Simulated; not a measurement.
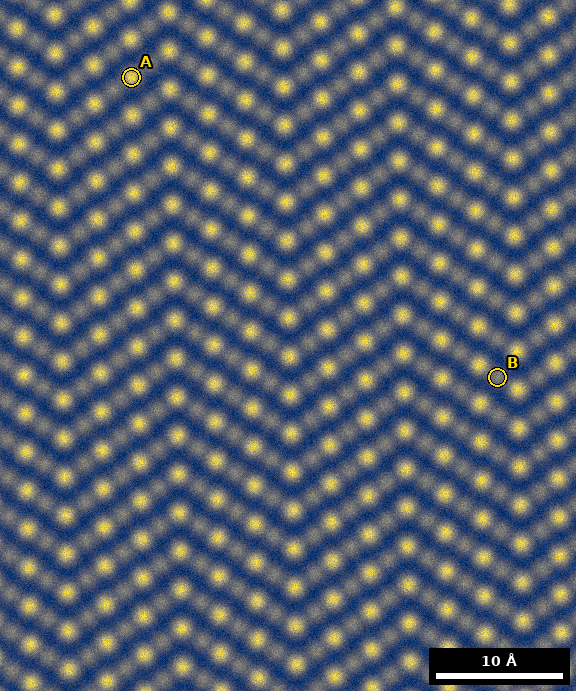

HAADF-like image of MnS (P6_3/mmc, No. 194) along [100]. Simulation: incoherent imaging, intensity Z^1.7 per atom, probe width 1.25 Å, thin sample. The probe carries 25 % of its weight in a tail 2.5 times as wide. The display is stretched by a gamma of 0.8; percentages refer to the linear signal. Shot noise was added. Atomic positions: the end point of a relaxation with DFT PBE, scalar-relativistic, plane waves, PAW; the starting structure was generated, so it need not be a known form of this composition.

```yaml
crystal:
  lattice:
    - [3.55262, 0.00000, 0.00000]
    - [-1.77631, 3.07666, 0.00000]
    - [0.00000, 0.00000, 18.16844]
  atoms:
    - { symbol: Mn, position: [0.66667, 0.33333, 0.58206] }
    - { symbol: S, position: [0.33333, 0.66667, 0.66219] }
    - { symbol: Mn, position: [0.00000, 0.00000, 0.75000] }
    - { symbol: S, position: [0.33333, 0.66667, 0.83781] }
    - { symbol: Mn, position: [0.66667, 0.33333, 0.91794] }
    - { symbol: S, position: [0.00000, 0.00000, 0.00000] }
    - { symbol: Mn, position: [0.33333, 0.66667, 0.08206] }
    - { symbol: S, position: [0.66667, 0.33333, 0.16219] }
    - { symbol: Mn, position: [0.00000, 0.00000, 0.25000] }
    - { symbol: S, position: [0.66667, 0.33333, 0.33781] }
    - { symbol: Mn, position: [0.33333, 0.66667, 0.41794] }
    - { symbol: S, position: [0.00000, 0.00000, 0.50000] }
```

### What lies under each ring?

A: Mn (1 Mn per 3.55 Å along the beam; the brightest kind). B: S (1 S per 3.55 Å along the beam; about 45 % of the brightest peak). Brightness is counted from the darkest point of the image.

Time and hardware: the PBE cell relaxation behind this (12 atoms in its input) took 3.6 min (wall time) on 2 threads of Intel Xeon 6975P-C (Granite Rapids), with a peak memory of 1.4 GiB. Command: `dft run input.yaml --threads 2 --pin off --max-ram 4096MiB --backend cpu --events-out ev --progress --plain --runs-dir out`. The host was shared, and the program was a development build.
